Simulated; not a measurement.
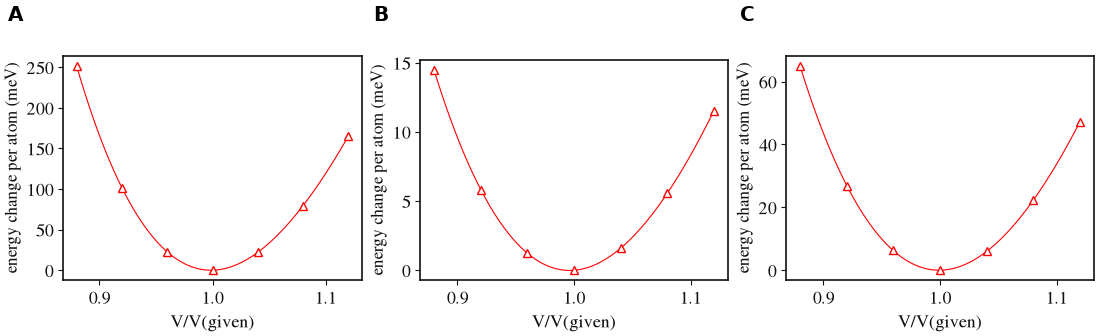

Each panel shows the energy change per atom against V/V(given) for one of these solids: C, Fm-3m (No. 225), 6.9 Å³/atom; Li, Fm-3m (No. 225), 19.0 Å³/atom; Ru, Im-3m (No. 229), 13.5 Å³/atom.

Computed with an electronic-structure code: plane-wave DFT, scalar-relativistic PAW made under PBE with cores redone for the functional, no dispersion; the given relaxed cell is scaled uniformly, energy at zero smearing counts from the unscaled cell, pressure at the given Fermi-Dirac smearing is positive in compression. Level: LDA, no spin polarisation.

Q: Match the panels to the solids.

A: A is Ru (energy change per atom from 0 meV to 251 meV, V0 13.49 Å³/atom, B0 331 GPa); B is Li (energy change per atom from 0.00 meV to 14.46 meV, V0 18.92 Å³/atom, B0 15.1 GPa); C is C (energy change per atom from 0.00 meV to 64.90 meV, V0 6.857 Å³/atom, B0 178 GPa).

Run times: 21 timed runs behind this needed 0.26 to 1.3 s of wall time each (median 0.81 s), on 2 threads of Arm Neoverse N1 or Arm Neoverse V1 (where recorded). Some hosts were shared, so the times are rough. The program was a development build.
